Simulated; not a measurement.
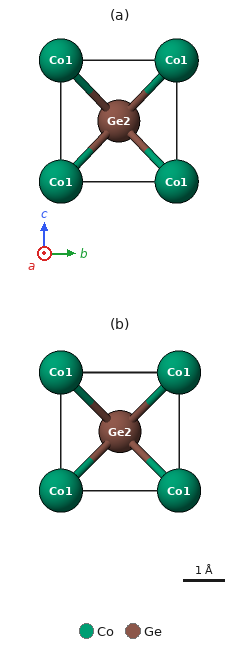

The structure of a crystal of CoGe (built on the CuAu (L1_0) type) before (top) and after (bottom) a relaxation, at one scale.

The picture is a ball-and-stick view of the cell of the calculation, seen along the a axis.

Case: large parallel starting moments.

Level of theory: DFT PBE, scalar-relativistic, plane waves, PAW. Set-up: plane-wave cutoff 420 eV; k-point mesh 16 × 16 × 12; occupations gaussian; smearing width 0.1 eV; collinear spin; cell and atoms relaxed; force threshold 0.01 eV/Å; at most 60 steps.

Q: Summarise the run.

A: Over 4 accepted moves (6 points after the start) the energy falls by 10.6 meV per cell of the calculation. All forces vanish by symmetry, so only the cell relaxes. The pressure goes from 1.76 to 0.03 GPa. The line search rejected the trial step at point 2 of the run, counted from 0. At 1 point the geometry stayed and the basis and grid were re-selected for the new cell (energy shift of 0.3 meV per cell of the calculation at most each time). No atom moves by more than 0.005 Å relative to the cell. The drawn cell changes as follows: a = b 2.871 → 2.930 Å (+2.0 %), c 3.006 → 2.930 Å (−2.5 %); the volume changes by +1.5 %. Near-neighbour distances that change, for instance: Co1–Ge2 2.526 → 2.537 Å. The space group (tolerance 0.01 Å) goes from P4/mmm (No. 123) to Pm-3m (No. 221). The run took 50 s on 1 thread of AMD EPYC 9R45 96-Core Processor (Zen 5) (shared host), peak memory 0.62 GiB.
